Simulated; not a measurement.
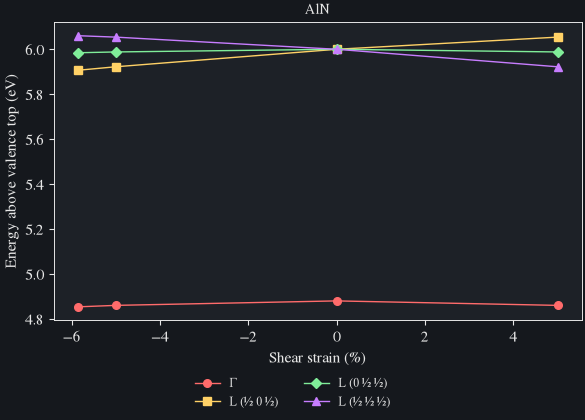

Lowest conduction level at each named k point, counted from the valence-band top at Γ.

System: wurtzite AlN, space group P6_3mc, 4 atoms in the cell, relaxed with r2SCAN; unstrained, a = 3.107 Å, c = 4.979 Å (hexagonal axes). The cell is sheared in the xy plane (engineering strain), and the atoms are relaxed again with r2SCAN. Points keep the names of the unstrained cell; those that the strain makes unlike carry their reduced coordinates. Method: r2SCAN, built-in PAW set, no spin polarisation, no spin-orbit coupling, 12×12×6 k mesh, 500 eV cutoff.

How does the strain split the L points of the conduction band?

Unstrained, the L points are equivalent. At −5.86 % the lowest conduction level is 5.91 eV at L (½ 0 ½), 5.98 eV at L (0 ½ ½) and 6.06 eV at L (½ ½ ½) above the valence top, a splitting of 0.15 eV, or 26 meV for each 1 % of strain on average.

Which of these conduction levels is lowest, and does that change?

The lowest is the one at Γ, over the whole range, so among these points the gap stays direct.

The values:
```csv
strain,Γ (eV),L (½ 0 ½) (eV),L (0 ½ ½) (eV),L (½ ½ ½) (eV)
−5.86 %,4.85,5.91,5.98,6.06
−5 %,4.86,5.92,5.99,6.05
0 %,4.88,6.00,6.00,6.00
+5 %,4.86,6.05,5.99,5.92
```

The PAW data sets were made with another functional. LDA, GGA and most meta-GGA functionals understate gaps.

Cost: 4 timed runs behind this (r2SCAN single point; inputs of 4 atoms) took 3.7 to 25 s of wall time each, on 2 to 4 threads of Intel Xeon Platinum 8488C (Sapphire Rapids) or Intel Xeon at 2.5 GHz (Skylake/Cascade Lake), where recorded. Some hosts were shared, so the times are rough. The program was a development build.
